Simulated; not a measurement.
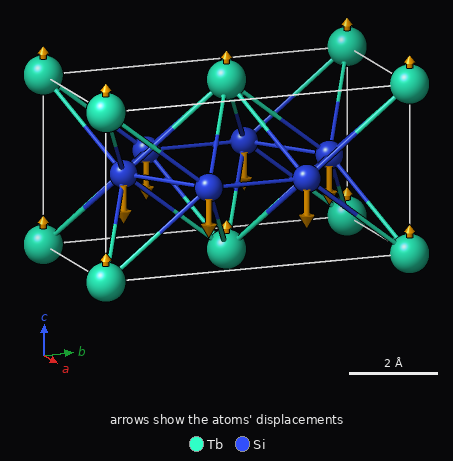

One vibrational mode of a crystal of TbSi$_{2}$ (a generated structure) at the zone centre. Displacements are drawn as orange arrows; their common scale and sign are arbitrary. The picture is a ball-and-stick view of the conventional cell (2 times the calculation's cell), seen slightly off an axis. Lengths and directions refer to the drawn axes.

These are results of DFT PBE, scalar-relativistic, plane waves, PAW; 4f electrons in the core of a trivalent norm-conserving potential, not measurements.

Input
```yaml
crystal:
  lattice:
    - [1.9491546168, -3.7398167651, 0.0]
    - [1.9491546168, 3.7398167651, 0.0]
    - [0.0, 0.0, 3.9962951563]
  atoms:
    - { symbol: Tb, position: [0.0, 0.0, 0.0] }
    - { symbol: Si, position: [0.3387706778, 0.6612293222, 0.5] }
    - { symbol: Si, position: [0.6612293222, 0.3387706778, 0.5] }
basis:
  ecutwfc: 690
kpoints:
  mp_grid: { grid: [14, 14, 12] }
hamiltonian:
  xc: pbe
  pseudopotentials:
    kind: paw
    paw: { Tb: "pseudopotentials/pbe/nc/lanthanide_3plus/Tb.nc.paw" }
scf:
  occupations: { method: fermi_dirac, width: 0.15 }
output:
  eigenvalues: true
phonons:
  method: dfpt
  eigenvectors: true
```

Command:
```bash
dft run input.yaml --threads 1 --pin off --max-ram 2560MiB --backend cpu --events-out ev --progress --plain --runs-dir out
```

The frequencies depend somewhat on the k-mesh and the smearing.

Describe the mode and give its frequency.

This is the B₁u mode at 230 cm⁻¹, optical level 4 of 6, counted from below, infrared-active by symmetry. The Si sublattice moves against the Tb sublattice, along c; the kinetic energy is shared as Si 74 %, Tb 26 %. In this calculation the crystal has no gap, so free carriers would screen its infrared response.

The PBE phonon run behind this needed 8.6 min on one thread of Arm Neoverse V2, with a peak memory of 2.1 GiB. The host was shared with other jobs. The program was a development build.
